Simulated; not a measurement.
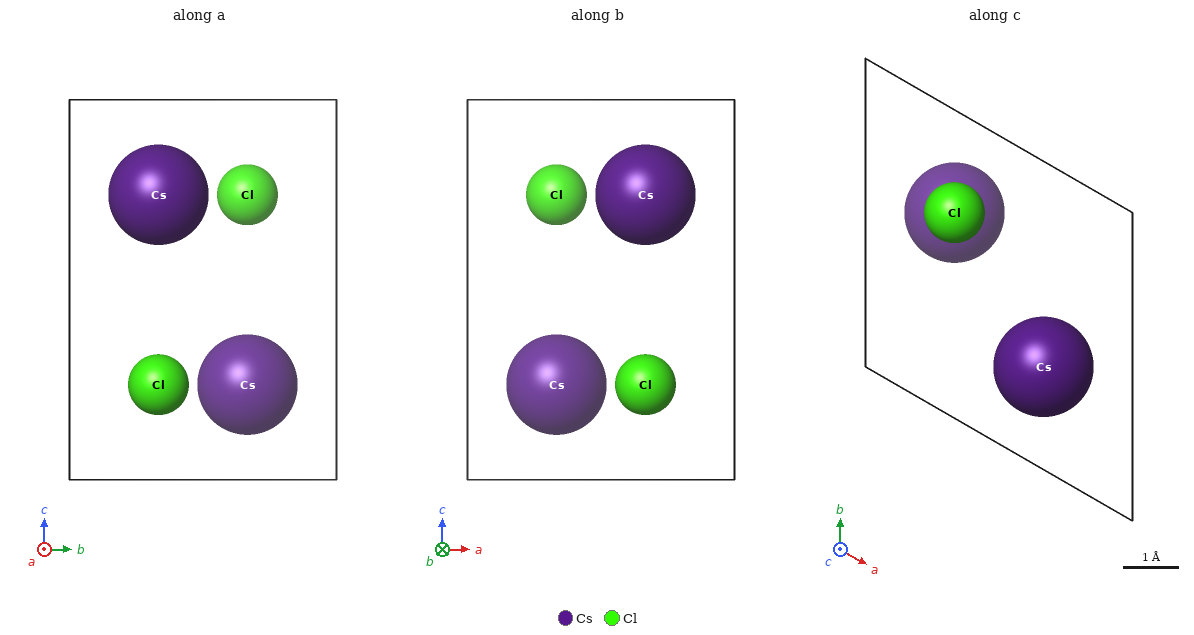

This spheres-only model is shown along the a axis, along the b axis and along the c axis. The edges of the conventional unit cell are marked.

Lattice parameters: a = 5.6464 Å, b = 5.6464 Å, c = 6.9542 Å, α = 90.000°, β = 90.000°, γ = 120.000°.

> Record the structure as a CIF with its space group and independent sites.

```cif
data_structure
_symmetry_space_group_name_H-M 'P 63/m m c'
_symmetry_Int_Tables_number 194
_cell_length_a 5.6464
_cell_length_b 5.6464
_cell_length_c 6.9542
_cell_angle_alpha 90.000
_cell_angle_beta 90.000
_cell_angle_gamma 120.000
_cell_volume 192.01
loop_
_atom_site_label
_atom_site_type_symbol
_atom_site_symmetry_multiplicity
_atom_site_Wyckoff_symbol
_atom_site_fract_x
_atom_site_fract_y
_atom_site_fract_z
_atom_site_occupancy
Cs1 Cs 2 c 0.3333 0.6667 0.2500 1
Cl1 Cl 2 d 0.6667 0.3333 0.2500 1
```

The starting point was a structure type filled with these elements by a generator (whether the compound takes this form wasn't checked). The cell was then strained or its atoms displaced on purpose. It was set up as input for a calculation with the program.

The HSE06 single point behind this (4 atoms in its input) was stopped at its time limit after 5.2 min of wall time on 4 threads (processor not recorded). Launch command: `dft run input.yaml --threads 4 --pin off --max-ram 3686MiB --backend cpu --events-out ev --progress --plain --runs-dir out`. The program was a development build.
